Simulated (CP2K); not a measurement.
GaN

```
Ga N
1.0
     5.23038    0.00000    0.00000
    -2.61519    4.52964    0.00000
     0.00000    0.00000    3.39010
Ga N
1 1
Direct
  0.00000 0.00000 0.50000
  0.00000 0.00000 0.00000
```

Space group P6/mmm; a generated structure, not necessarily the stable one.

Level of theory: CP2K 2026.2, Kohn-Sham DFT of a periodic cell, PBE, GTH-PBE with UZH-TZVP basis.

In a pseudopotential calculation such maps are meaningful between the atoms, not at the nuclei.

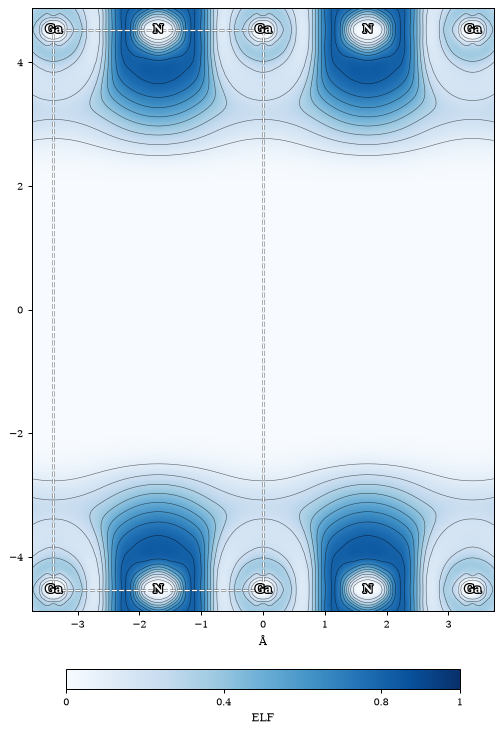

Figure 1. ELF on the (110) plane of the conventional cell.

### What does the map show?

- The section cuts through Ga and N sites.
- Ga–N (1.70 Å): the ELF peaks at about 0.80 in the valence shell of N, 0.6 Å from its nucleus, and is about 0.40 at the midpoint.
- The ELF also peaks beside N, away from the bonds: lone-pair regions.

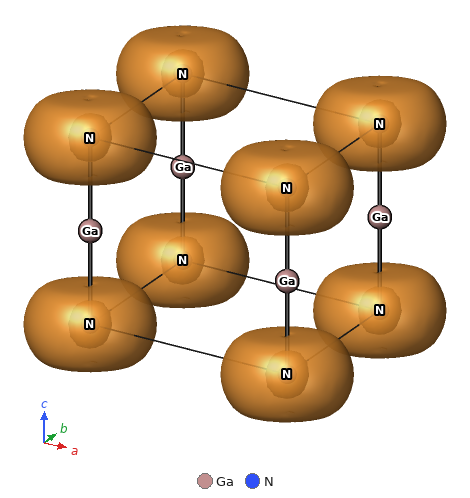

Figure 2. Isosurface of the ELF at 0.65 (orange), seen slightly off an axis. Core shells and regions of very low density are left out. Sticks mark near contacts.

### Where are the electrons localised?

The ELF exceeds this value in one region wrapped around N (its valence shell), counted in one cell of 2 atoms. Any copies at cell faces, edges or corners count once.

### Metal or insulator at this level of theory?

It is gapped, with a Kohn–Sham gap of 1.2 eV at the computed k-points (the band edges may lie off the mesh, which would make the gap smaller).

Timing: the PBE single point behind this (2 atoms in its input) took 31 s of wall time on one thread of Arm Neoverse V2. Launch command: `OMP_NUM_THREADS=1 cp2k.psmp -i gan_scf.inp -o gan_scf.out`. The host was shared with other jobs, which can slow a run.
